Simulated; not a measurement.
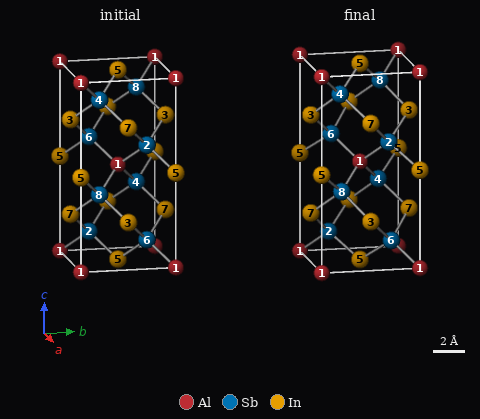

The structure of a crystal of AlIn$_{3}$Sb$_{4}$ (a generated structure, set up in I-42m) before (left) and after (right) a relaxation, at one scale.

Style: ball-and-stick. Shown: the conventional cell (2 times the calculation's cell), slightly off an axis. Lengths and directions refer to the drawn axes.

These are results of an electronic-structure code, DFT, PBE, plane waves, PAW, not measurements.

The input:
```yaml
crystal:
  lattice:
    - [-3.1516107819, 3.1516107819, 6.3032215639]
    - [3.1516107819, -3.1516107819, 6.3032215639]
    - [3.1516107819, 3.1516107819, -6.3032215639]
  atoms:
    - { symbol: Al, position: [0.0, 0.0, 0.0] }
    - { symbol: Sb, position: [0.375, 0.375, 0.5] }
    - { symbol: In, position: [0.75, 0.25, 0.5] }
    - { symbol: Sb, position: [0.125, 0.625, 0.0] }
    - { symbol: In, position: [0.5, 0.5, 0.0] }
    - { symbol: Sb, position: [0.875, 0.875, 0.5] }
    - { symbol: In, position: [0.25, 0.75, 0.5] }
    - { symbol: Sb, position: [0.625, 0.125, 0.0] }
kpoints:
  mp_grid: { grid: [6, 6, 6] }
hamiltonian:
  xc: pbe
scf:
  occupations: { method: fermi_dirac, width: 0.02 }
relax:
  f_tol: 0.005
  cell: {}
```

Launched with:
```bash
dft run input.yaml --threads 2 --pin off --max-ram 20275MiB --backend cpu --events-out ev --progress --plain --runs-dir out
```

> What changed between the two?

The largest moves relative to the cell, 0.12 Å, are those of Sb2, Sb4, Sb6 and Sb8. Sb8 goes roughly along [−2 2 1]. Al and In stay in place. The drawn cell changes as follows: a = b 6.303 → 6.528 Å (+3.6 %), c 12.606 → 13.052 Å (+3.5 %); the volume changes by +11.1 %. Near-neighbour distances that change, for instance: In5–Sb6 2.729 → 2.878 Å, In3–Sb4 2.729 → 2.862 Å, Al1–Sb2 2.729 → 2.710 Å. Among the angles between lasting bonds that change: Sb2–In5–Sb6 109.5° → 113.7°, In3–Sb6–In5 109.5° → 107.0°, Al1–Sb6–In3 109.5° → 111.8°. The space group stays I-42m (No. 121). Over 4 accepted moves (5 points after the start) the energy falls by 82.2 meV per atom. Largest force component: 0.6 eV/Å at the start, 0.0013 eV/Å at the end. The pressure goes from 5.68 to −0.01 GPa. The SCF was repeated once at an unchanged geometry on a basis and grid sized afresh for the cell, which shifted the energy by 0.6 meV per atom at most.

Cost: the PBE relaxation behind this (8 atoms in its input) took 76 s on 2 threads of AMD EPYC 7R13 (Zen 3), with a peak memory of 0.99 GiB. The host was shared with other jobs. The program was a development build.
